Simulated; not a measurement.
**SiC: geometry relaxation (part 3 of 3)**

The same run, continued: SiC (24 atoms in the cell); DFT PBE, scalar-relativistic, plane waves, PAW, no spin polarisation; cutoff 420 eV, 1×1×9 k-mesh, Gaussian smearing of 0.05 eV. It belongs to a series of runs on one base structure; here: (6,0) tube.

Geometry of the input (Å; fractional positions):
```
14.4000  0.0000  0.0000
0.0000  14.7000  0.0000
0.0000  0.0000  5.3635
Si 0.7053  0.5000  0.6667
Si 0.6027  0.6742  0.6667
Si 0.6778  0.6006  0.1667
Si 0.3973  0.6742  0.6667
Si 0.5000  0.7012  0.1667
Si 0.2947  0.5000  0.6667
Si 0.3222  0.6006  0.1667
Si 0.3973  0.3258  0.6667
Si 0.3222  0.3994  0.1667
Si 0.6027  0.3258  0.6667
Si 0.5000  0.2988  0.1667
Si 0.6778  0.3994  0.1667
C  0.6778  0.6006  0.8333
C  0.7053  0.5000  0.3333
C  0.5000  0.7012  0.8333
C  0.6027  0.6742  0.3333
C  0.3222  0.6006  0.8333
C  0.3973  0.6742  0.3333
C  0.3222  0.3994  0.8333
C  0.2947  0.5000  0.3333
C  0.5000  0.2988  0.8333
C  0.3973  0.3258  0.3333
C  0.6778  0.3994  0.8333
C  0.6027  0.3258  0.3333
```

## File populations.tsv
```
# site	symbol	l	j	q
# orbitals = lowdin
# n_electrons = 96.000000
# spilling = 0.014457
0	Si	0_3S	-	0.915478
0	Si	1_3P	-	1.959331
1	Si	0_3S	-	0.915486
1	Si	1_3P	-	1.959326
2	Si	0_3S	-	0.915485
2	Si	1_3P	-	1.959336
3	Si	0_3S	-	0.915486
3	Si	1_3P	-	1.959326
4	Si	0_3S	-	0.915482
4	Si	1_3P	-	1.959323
5	Si	0_3S	-	0.915478
5	Si	1_3P	-	1.959331
6	Si	0_3S	-	0.915485
6	Si	1_3P	-	1.959336
7	Si	0_3S	-	0.915486
7	Si	1_3P	-	1.959326
8	Si	0_3S	-	0.915485
8	Si	1_3P	-	1.959336
9	Si	0_3S	-	0.915486
9	Si	1_3P	-	1.959326
10	Si	0_3S	-	0.915482
10	Si	1_3P	-	1.959323
11	Si	0_3S	-	0.915485
11	Si	1_3P	-	1.959336
12	C	0_2S	-	1.173405
12	C	1_2P	-	3.836131
13	C	0_2S	-	1.173388
13	C	1_2P	-	3.836132
14	C	0_2S	-	1.173397
14	C	1_2P	-	3.836121
15	C	0_2S	-	1.173402
15	C	1_2P	-	3.836138
16	C	0_2S	-	1.173405
16	C	1_2P	-	3.836131
17	C	0_2S	-	1.173402
17	C	1_2P	-	3.836138
18	C	0_2S	-	1.173405
18	C	1_2P	-	3.836131
19	C	0_2S	-	1.173388
19	C	1_2P	-	3.836132
20	C	0_2S	-	1.173397
20	C	1_2P	-	3.836121
21	C	0_2S	-	1.173402
21	C	1_2P	-	3.836138
22	C	0_2S	-	1.173405
22	C	1_2P	-	3.836131
23	C	0_2S	-	1.173402
23	C	1_2P	-	3.836138
```

## Trajectory as extended XYZ (Å, eV, eV/Å), 4 of the 5 frames kept, from step=1 to step=5
```
24
Lattice="14.4000 0.0000 0.0000 0.0000 14.7000 0.0000 0.0000 0.0000 5.3635" Properties=species:S:1:pos:R:3:forces:R:3 step=1 energy=-10628.74566 pressure_GPa=1.20
Si   10.1570    7.3500    3.5756   -0.4053   0.0000  -0.4302
Si    8.6785    9.9109    3.5756   -0.2024  -0.3504  -0.4299
Si    9.7609    8.8285    0.8939   -0.3503  -0.2023  -0.4298
Si    5.7215    9.9109    3.5756    0.2024  -0.3504  -0.4299
Si    7.2000   10.3070    0.8939    0.0000  -0.4053  -0.4300
Si    4.2430    7.3500    3.5756    0.4053   0.0000  -0.4302
Si    4.6391    8.8285    0.8939    0.3503  -0.2023  -0.4298
Si    5.7215    4.7891    3.5756    0.2024   0.3504  -0.4299
Si    4.6391    5.8715    0.8939    0.3503   0.2023  -0.4298
Si    8.6785    4.7891    3.5756   -0.2024   0.3504  -0.4299
Si    7.2000    4.3930    0.8939    0.0000   0.4053  -0.4300
Si    9.7609    5.8715    0.8939   -0.3503   0.2023  -0.4298
C     9.7609    8.8285    4.4696    0.9336   0.5390   0.4299
C    10.1570    7.3500    1.7878    1.0776   0.0000   0.4299
C     7.2000   10.3070    4.4696    0.0000   1.0776   0.4299
C     8.6785    9.9109    1.7878    0.5389   0.9336   0.4299
C     4.6391    8.8285    4.4696   -0.9336   0.5390   0.4299
C     5.7215    9.9109    1.7878   -0.5389   0.9336   0.4299
C     4.6391    5.8715    4.4696   -0.9336  -0.5390   0.4299
C     4.2430    7.3500    1.7878   -1.0776   0.0000   0.4299
C     7.2000    4.3930    4.4696    0.0000  -1.0776   0.4299
C     5.7215    4.7891    1.7878   -0.5389  -0.9336   0.4299
C     9.7609    5.8715    4.4696    0.9336  -0.5390   0.4299
C     8.6785    4.7891    1.7878    0.5389  -0.9336   0.4299
24
Lattice="14.4000 0.0000 0.0000 0.0000 14.7000 0.0000 0.0000 0.0000 5.3373" Properties=species:S:1:pos:R:3:forces:R:3 step=2 energy=-10629.57992 pressure_GPa=0.27
Si   10.1407    7.3500    3.5617   -0.0425   0.0000  -0.1634
Si    8.6704    9.8969    3.5617   -0.0213  -0.0371  -0.1638
Si    9.7469    8.8204    0.8931   -0.0371  -0.0214  -0.1637
Si    5.7296    9.8969    3.5617    0.0213  -0.0371  -0.1638
Si    7.2000   10.2907    0.8931    0.0000  -0.0426  -0.1633
Si    4.2593    7.3500    3.5617    0.0425   0.0000  -0.1634
Si    4.6531    8.8204    0.8931    0.0371  -0.0214  -0.1637
Si    5.7296    4.8031    3.5617    0.0213   0.0371  -0.1638
Si    4.6531    5.8796    0.8931    0.0371   0.0214  -0.1637
Si    8.6704    4.8031    3.5617   -0.0213   0.0371  -0.1638
Si    7.2000    4.4093    0.8931    0.0000   0.0426  -0.1633
Si    9.7469    5.8796    0.8931   -0.0371   0.0214  -0.1637
C     9.8496    8.8797    4.4442    0.1976   0.1137   0.1636
C    10.2594    7.3500    1.7755    0.2279   0.0000   0.1637
C     7.2000   10.4094    4.4442    0.0000   0.2280   0.1637
C     8.7297    9.9996    1.7755    0.1139   0.1975   0.1636
C     4.5504    8.8797    4.4442   -0.1976   0.1137   0.1636
C     5.6703    9.9996    1.7755   -0.1139   0.1975   0.1636
C     4.5504    5.8203    4.4442   -0.1976  -0.1137   0.1636
C     4.1406    7.3500    1.7755   -0.2279   0.0000   0.1637
C     7.2000    4.2906    4.4442    0.0000  -0.2280   0.1637
C     5.6703    4.7004    1.7755   -0.1139  -0.1975   0.1636
C     9.8496    5.8203    4.4442    0.1976  -0.1137   0.1636
C     8.7297    4.7004    1.7755    0.1139  -0.1975   0.1636
24
Lattice="14.4000 0.0000 0.0000 0.0000 14.7000 0.0000 0.0000 0.0000 5.3221" Properties=species:S:1:pos:R:3:forces:R:3 step=4 energy=-10629.62129 pressure_GPa=-0.00
Si   10.1464    7.3500    3.5518    0.0021   0.0000  -0.0126
Si    8.6733    9.9019    3.5519    0.0006   0.0012  -0.0129
Si    9.7518    8.8233    0.8908    0.0012   0.0006  -0.0128
Si    5.7267    9.9019    3.5519   -0.0006   0.0012  -0.0129
Si    7.2000   10.2966    0.8908    0.0000   0.0018  -0.0127
Si    4.2536    7.3500    3.5518   -0.0021   0.0000  -0.0126
Si    4.6482    8.8233    0.8908   -0.0012   0.0006  -0.0128
Si    5.7267    4.7981    3.5519   -0.0006  -0.0012  -0.0129
Si    4.6482    5.8767    0.8908   -0.0012  -0.0006  -0.0128
Si    8.6733    4.7981    3.5519    0.0006  -0.0012  -0.0129
Si    7.2000    4.4034    0.8908    0.0000  -0.0018  -0.0127
Si    9.7518    5.8767    0.8908    0.0012  -0.0006  -0.0128
C     9.8752    8.8946    4.4312    0.0000   0.0000   0.0128
C    10.2889    7.3500    1.7702   -0.0002   0.0000   0.0125
C     7.2000   10.4391    4.4312    0.0000   0.0000   0.0127
C     8.7446   10.0253    1.7702    0.0001   0.0000   0.0129
C     4.5248    8.8946    4.4312    0.0000   0.0000   0.0128
C     5.6554   10.0253    1.7702   -0.0001   0.0000   0.0129
C     4.5248    5.8054    4.4312    0.0000   0.0000   0.0128
C     4.1111    7.3500    1.7702    0.0002   0.0000   0.0125
C     7.2000    4.2609    4.4312    0.0000   0.0000   0.0127
C     5.6554    4.6747    1.7702   -0.0001   0.0000   0.0129
C     9.8752    5.8054    4.4312    0.0000   0.0000   0.0128
C     8.7446    4.6747    1.7702    0.0001   0.0000   0.0129
24
Lattice="14.4000 0.0000 0.0000 0.0000 14.7000 0.0000 0.0000 0.0000 5.3221" Properties=species:S:1:pos:R:3:forces:R:3 step=5 energy=-10629.61850 pressure_GPa=-0.00
Si   10.1464    7.3500    3.5518    0.0020   0.0000  -0.0127
Si    8.6733    9.9019    3.5519    0.0006   0.0012  -0.0131
Si    9.7518    8.8233    0.8908    0.0012   0.0006  -0.0130
Si    5.7267    9.9019    3.5519   -0.0006   0.0012  -0.0131
Si    7.2000   10.2966    0.8908    0.0000   0.0019  -0.0129
Si    4.2536    7.3500    3.5518   -0.0020   0.0000  -0.0127
Si    4.6482    8.8233    0.8908   -0.0012   0.0006  -0.0130
Si    5.7267    4.7981    3.5519   -0.0006  -0.0012  -0.0131
Si    4.6482    5.8767    0.8908   -0.0012  -0.0006  -0.0130
Si    8.6733    4.7981    3.5519    0.0006  -0.0012  -0.0131
Si    7.2000    4.4034    0.8908    0.0000  -0.0019  -0.0129
Si    9.7518    5.8767    0.8908    0.0012  -0.0006  -0.0130
C     9.8752    8.8946    4.4312    0.0000  -0.0001   0.0130
C    10.2889    7.3500    1.7702   -0.0003   0.0000   0.0127
C     7.2000   10.4391    4.4312    0.0000   0.0000   0.0129
C     8.7446   10.0253    1.7702    0.0001  -0.0001   0.0131
C     4.5248    8.8946    4.4312    0.0000  -0.0001   0.0130
C     5.6554   10.0253    1.7702   -0.0001  -0.0001   0.0131
C     4.5248    5.8054    4.4312    0.0000   0.0001   0.0130
C     4.1111    7.3500    1.7702    0.0003   0.0000   0.0127
C     7.2000    4.2609    4.4312    0.0000   0.0000   0.0129
C     5.6554    4.6747    1.7702   -0.0001   0.0001   0.0131
C     9.8752    5.8054    4.4312    0.0000   0.0001   0.0130
C     8.7446    4.6747    1.7702    0.0001   0.0001   0.0131
```

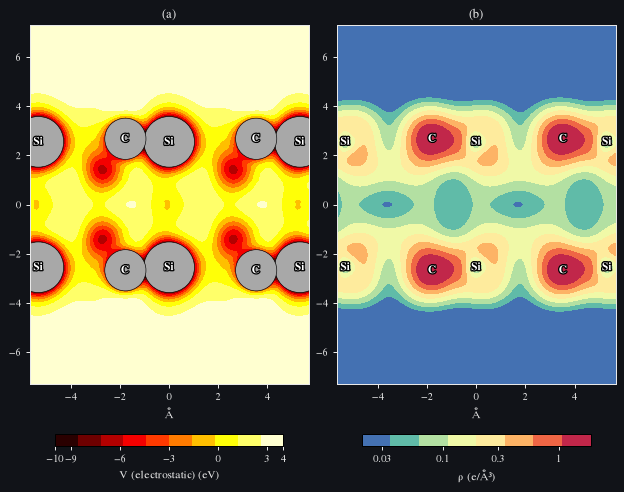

(a) electrostatic potential energy of an electron; (b) valence charge density (pseudo) on the (100) plane of the calculation cell, a cut from vacuum to vacuum. Grey discs, where drawn, cover atomic cores. Si–C (1.79 Å): ρ is about 1 e/Å³ halfway. The density dies away to nearly zero in the vacuum. The plotted fields are those of the smooth pseudo-waves, so they aren't physical inside the PAW spheres.

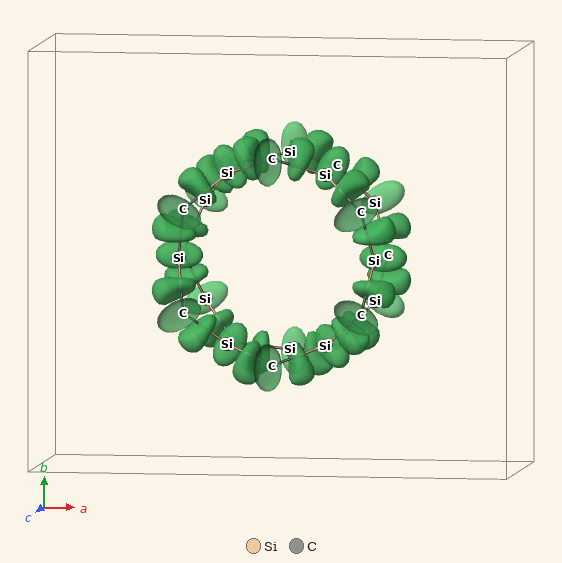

Isosurface of the electron localisation function at 0.85 (green), seen from the side, at a tilt. Core shells and regions of very low density are left out. Sticks mark near contacts. Along the contacts the grid gives the following. Si–C (1.79 Å): the ELF peaks at about 0.95 between the atoms (a covalent bond).

## Key numbers

| quantity | value |
| --- | --- |
| outcome | converged |
| electrons treated | 96 |
| free energy | −10629.6185 eV |
| Fermi energy | −1.470 eV |
| gap on the k-point mesh | 0.73 eV |
| final volume | 1126.57 Å³ |
| largest force (length of the vector) at the end | 0.013 eV/Å |
| wall time | 2.4 min (CPU time 9.2 min) |
| peak memory | 1.9 GiB |

## Notes

Warnings of the run: the exchange-correlation potential is rough where the density is thin.

Hardware: 4 threads of Intel Xeon at 2.5 GHz (Skylake/Cascade Lake). The host was shared with other jobs. The program was a development build.
